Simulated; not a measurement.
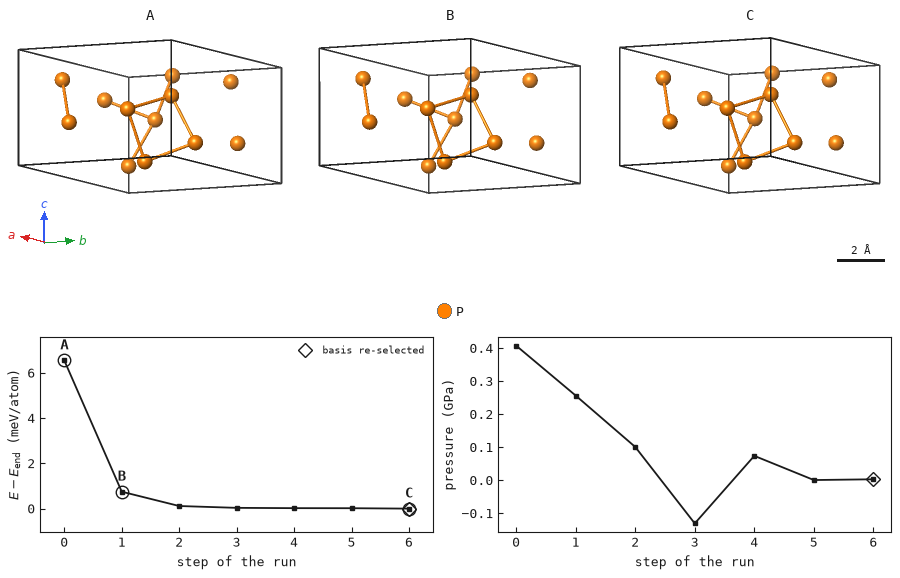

Frames of a relaxation of crystalline P (a generated structure, set up in P6_522), marked on the history of the run. Style: ball-and-stick. Shown: the cell of the calculation, from a free direction.

Computed with DFT PBE, scalar-relativistic, plane waves, PAW. Settings: plane-wave cutoff 420 eV; k-point mesh 6 × 6 × 8; occupations gaussian; smearing width 0.1 eV; no spin polarisation; cell and atoms relaxed; force threshold 0.01 eV/Å; at most 80 steps.

**What happens along the run?**

The energy falls by 6.5 meV per atom in 5 accepted moves (6 points after the start). The largest force component goes from 0.058 to 0.00057 eV/Å. The pressure goes from 0.41 to 0.00 GPa. The SCF was repeated once at an unchanged geometry on a basis and grid sized afresh for the cell, which shifted the energy by less than 0.05 meV per atom at most. The largest moves relative to the cell, 0.010 Å, are those of P atoms. Cell: a = b 6.737 → 6.654 Å (−1.2 %), c 5.107 → 5.219 Å (+2.2 %). Volume −0.3 %. Near-neighbour distances that change, for instance: P–P 2.380 → 2.424 Å, P–P 2.429 → 2.460 Å, P–P 2.322 → 2.313 Å. The space group stays P6_522 (No. 179). Energy changes below include the shifts from bases selected anew. From step 0 to 1: volume −0.2 %, energy −5.8 meV per atom. From step 1 to 6: energy −0.7 meV per atom.

```
step  E − E(0), meV/atom  largest force component, eV/Å  pressure, GPa  volume, Å³/atom                      note
   0                0.00                         0.0581           0.41           16.729                          
   1               -5.80                         0.0285           0.26           16.694                          
   2               -6.43                         0.0223           0.10           16.700                          
   3               -6.51                         0.0093          -0.13           16.701                          
   4               -6.53                         0.0022           0.07           16.658                          
   5               -6.53                         0.0006           0.00           16.679                          
   6               -6.55                         0.0006           0.00           16.679  same geometry, new basis
```

Time and hardware: the PBE cell relaxation behind this (12 atoms in its input) took 3.4 min on one thread of Arm Neoverse V2, with a peak memory of 0.5 GiB. Launch command: `dft run input.yaml --threads 1 --pin off --max-ram 2560MiB --backend cpu --events-out ev --progress --plain --runs-dir out`. The host was shared, and the program was a development build.
